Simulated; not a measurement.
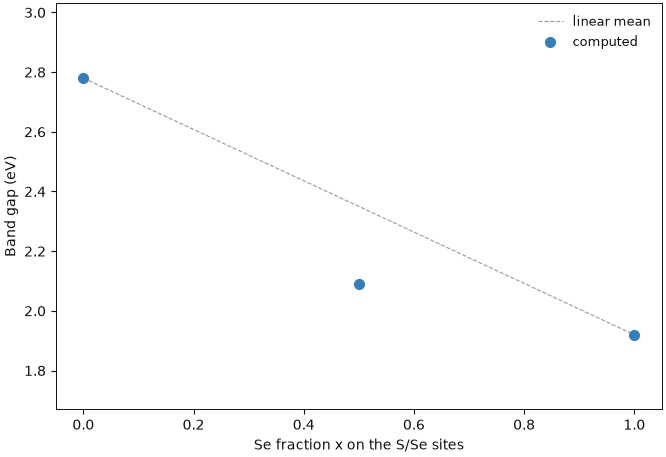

Band gap against composition for ordered alloys between ZnS (x = 0) and ZnSe (x = 1) on the wurtzite lattice, each cell relaxed with r2SCAN. Gaps are the smallest over the k points computed, and direct or indirect in the zone of each ordered cell. r2SCAN, built-in PAW set, no spin polarisation, no spin-orbit coupling.

### How large is the bowing?

With b = (linear mean − gap)/[x(1 − x)], the cells give 1.1 eV for Zn$_{2}$SeS (P3m1).

| cell | x | atoms | space group | volume (Å³/atom) | gap (eV) | kind |
| --- | --- | --- | --- | --- | --- | --- |
| ZnS | 0.00 | 4 | P6_3mc | 19.58 | 2.78 | direct |
| Zn$_{2}$SeS | 0.50 | 4 | P3m1 | 21.14 | 2.09 | direct |
| ZnSe | 1.00 | 4 | P6_3mc | 22.75 | 1.92 | direct |

The end compounds differ by 5.1 % in lattice parameter (cube root of the volume). Small ordered cells aren't random alloys; their gaps depend on the ordering. The PAW data sets were made with another functional. LDA, GGA and most meta-GGA functionals understate gaps. Zn$_{2}$SeS and ZnSe: spin-orbit coupling is left out, which matters for Se. The usual form of ZnS is zincblende, though both occur. Zn$_{2}$SeS: the cell was built by a generator and needn't be a form met in nature. The usual form of ZnSe is zincblende.

Time and hardware: 3 timed runs behind this (r2SCAN single point; inputs of 4 atoms) took 15 to 42 s of wall time each, on 2 threads of various Arm Neoverse and Intel Xeon processors. Launch command: `dft run input.yaml --threads 2 --pin off --max-ram 2211MiB --backend cpu --events-out ev --progress --plain --runs-dir out`. The hosts were shared, so the times are rough. The program was a development build.
